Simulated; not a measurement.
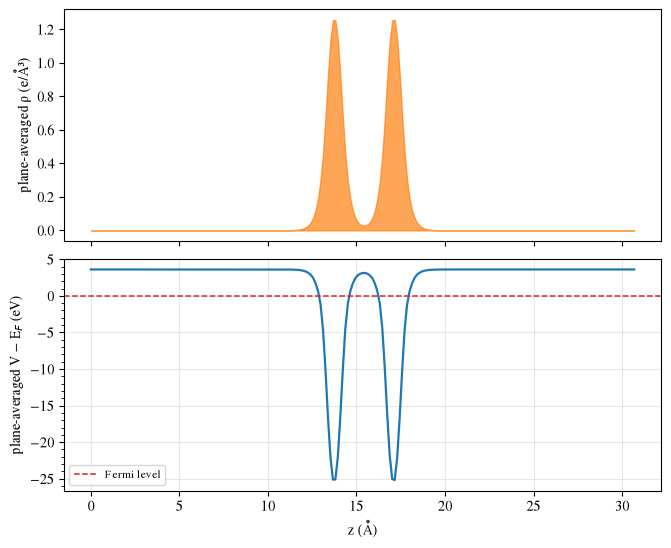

The picture shows: BN. Plane average of the electrostatic potential (local pseudopotential plus Hartree) felt by an electron and of the valence charge density (pseudo) across the slab.

A structure generated by program, which may or may not match a known phase.

Level of theory: DFT PBE+D3(BJ), scalar-relativistic, plane waves, PAW.

The density is the valence pseudo-density of a PAW calculation; it isn't the true density close to the nuclei.

Input file:

```
crystal:
  lattice:
    - [2.5074160646, -0.0042442359, 0.0]
    - [-1.2500830836, 2.1736800087, 0.0]
    - [0.0, 0.0, 30.82819936]
  atoms:
    - { symbol: B, position: [0.9200603739, 1.0820402999, 0.2375810709] }
    - { symbol: B, position: [0.5799395972, 0.417959711, 0.3462998445] }
    - { symbol: "N", position: [0.5867326871, 0.4153775165, 0.2375315948] }
    - { symbol: "N", position: [0.9132673418, 0.0846224725, 0.3463494982] }
  periodic: [true, true, false]
basis:
  ecutwfc: 420
kpoints:
  mp_grid: { grid: [12, 12, 1] }
hamiltonian:
  xc: pbe
  dispersion: d3bj
scf:
  occupations: { method: gaussian, width: 0.02 }
output:
  forces: true
  stress: true
  eigenvalues: true
  write_density: true
  write_potential: true
  elf: true
  volumetric_format: npy
relax:
  adjacent_minimum: "off"
  f_tol: 0.01
  max_steps: 80
  cell: { stress_2d_tol: 0.02 }
```

Run with:

```sh
dft run input.yaml --threads 1 --pin off --max-ram 2560MiB --backend cpu --events-out ev --progress --plain --runs-dir out
```

The fields are those of the run's last geometry, not of the input's.

How far above the Fermi level of the calculation is the vacuum level?

Answer. 3.6 eV. The slab has a gap, so where the Fermi level lies in it, or at its edge, is a convention, and this isn't a work function in the metallic sense.

How thick is the slab, and how wide the vacuum?

Answer. The outermost nuclei are 3.4 Å apart, in 2 atomic planes; the rest of the cell's height, 27.5 Å, is vacuum.

Timing: the PBE+D3(BJ) cell relaxation behind this (4 atoms in its input) took 3.1 min of wall time on one thread of Intel Xeon at 2.5 GHz (Skylake/Cascade Lake), with a peak memory of 0.51 GiB. The host was shared, and the program was a development build.
